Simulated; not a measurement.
Structure (in its standard cell), coordinates from a relaxation with the program, DFT r2SCAN, scalar-relativistic, plane waves, PAW; the starting structure was generated, so it need not be a known form of this composition:

Space group P6/mmm (No. 191). a = 5.793 Å, b = 5.793 Å, c = 3.054 Å, α = 90.00°, β = 90.00°, γ = 120.00°
| atom | site | symmetry | x | y | z |
| --- | --- | --- | --- | --- | --- |
| Te | 1a | 6/mmm | 0.0000 | 0.0000 | 0.0000 |
| Te | 2d | -6m2 | 0.3333 | 0.6667 | 0.5000 |

Q: What does the kinematic electron diffraction pattern along [210] look like at 200 kV (B = 0.5 Å²)?

A: The spots form a rectangular net whose two shortest vectors correspond to d = 3.05 Å and 2.90 Å, 90.0° apart. They are 0 0 1 and 1 -2 0. The pattern has symmetry 2mm. No reflection of this zone is absent.

Strongest reflections with d > 0.94 Å, one of each family (|F|² from tabulated Gaussian fits of the electron scattering factors, times a small damping for the curvature of the Ewald sphere):

```csv
hkl,d (Å),I (strongest = 100)
1 -2 0,2.897,100
0 0 2,1.527,28
2 -4 0,1.448,25
1 -2 2,1.351,21
0 0 1,3.054,12
2 -4 2,1.051,11
```

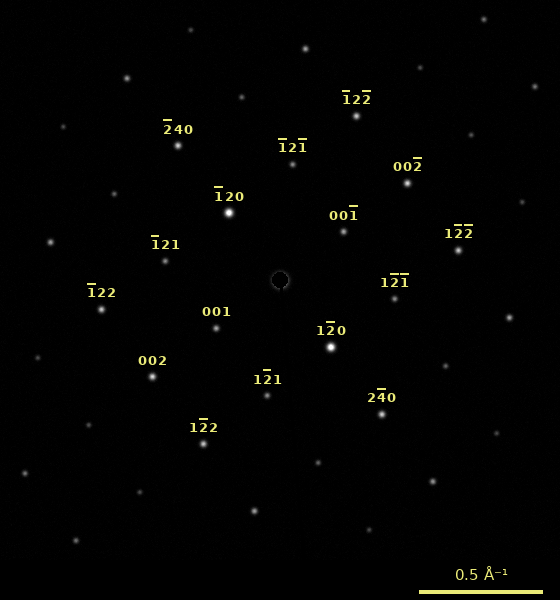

Calculated pattern, seen from the source side with [210] pointing towards the source.

Timing: the r2SCAN cell relaxation behind this (3 atoms in its input) took 1.7 min (wall time) on one thread (processor not recorded). The program was a development build.
